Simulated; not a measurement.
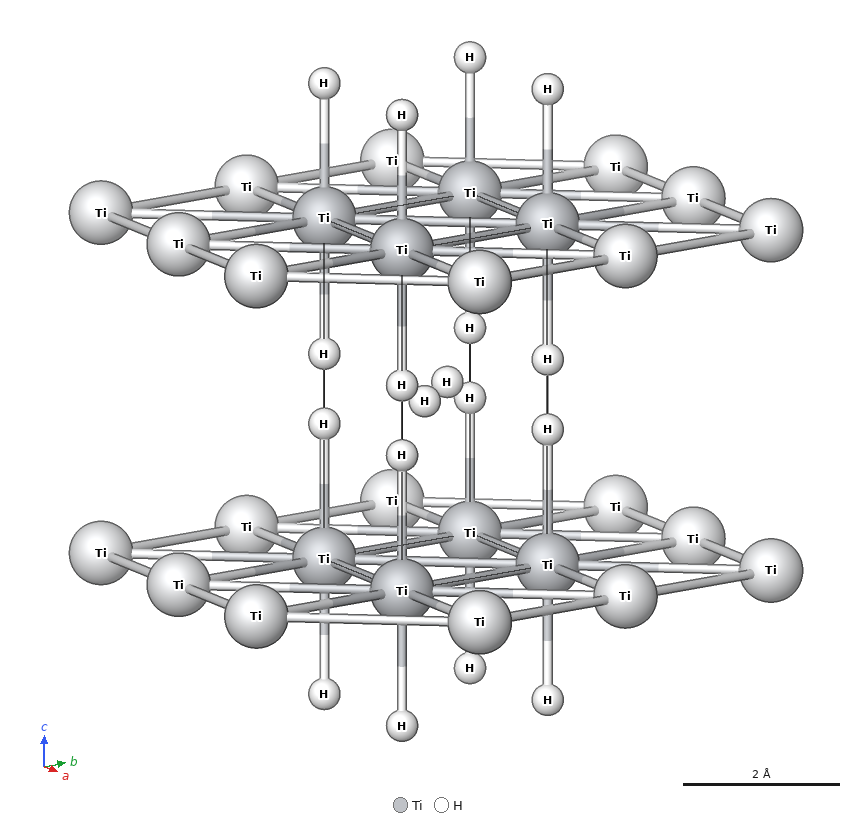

Shown here is a ball-and-stick view of the crystal, taken slightly off an axis. Thin lines show the conventional unit cell, with boundary atoms drawn in all their periodic places. Neighbours across the faces are drawn wherever a bond reaches them, in fainter colours. Cell: a = 2.91 Å, b = 2.91 Å, c = 4.42 Å, α = 90.00°, β = 90.00°, γ = 120.00°.

Source of the structure: a random cell made by a generator, so it need not be a real form of the compound. Earlier steps of the study may have refined or changed the cell and positions. An electronic-structure calculation with the program was run on it.

Describe the crystal.

Answer. Its composition is TiH4. The atoms follow space group P6/mmm (No. 191); the Bravais lattice is primitive hexagonal. Content of the cell: 1 Ti, 4 H (Z = 1). The bond counts per atom are Ti 8 and H 0 to 1 (mean 0.5).

Level of theory: DFT PBE, scalar-relativistic, plane waves, PAW. Settings were plane-wave cutoff 420 eV, 12×12×10 k-mesh, Gaussian smearing of 0.1 eV, no spin polarisation.

What is the electronic character?

Answer. No gap: in this calculation bands cross the Fermi level.

Give the Bader charge of each element.

Answer. Ti +0.53 e; H -0.20 to -0.06 e.

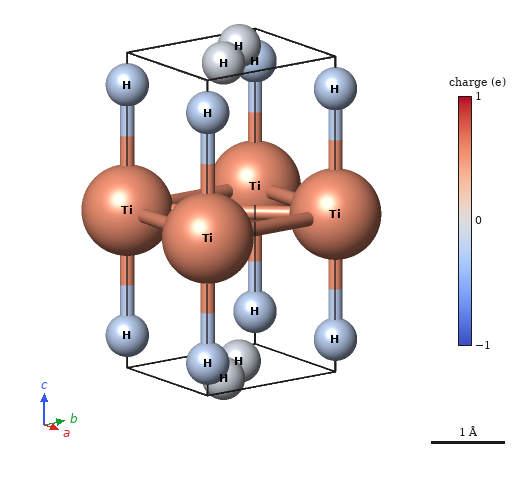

The atoms coloured by those charges. The run's cell of 5 atoms is drawn, so axes and origin can differ from the first picture.

Does this geometry sit at a stationary point of the energy?

Answer. Yes. All forces vanish to within 0.01 eV/Å. The pressure is 0.0 GPa, close to zero.

Time and hardware: the PBE single point behind this (5 atoms in its input) needed 24 s of wall time on one thread of Arm Neoverse V2, with a peak memory of 0.35 GiB. The command was `dft run input.yaml --threads 1 --pin off --max-ram 2048MiB --backend cpu --events-out ev --progress --plain --runs-dir out`. The host was shared, and the program was a development build.
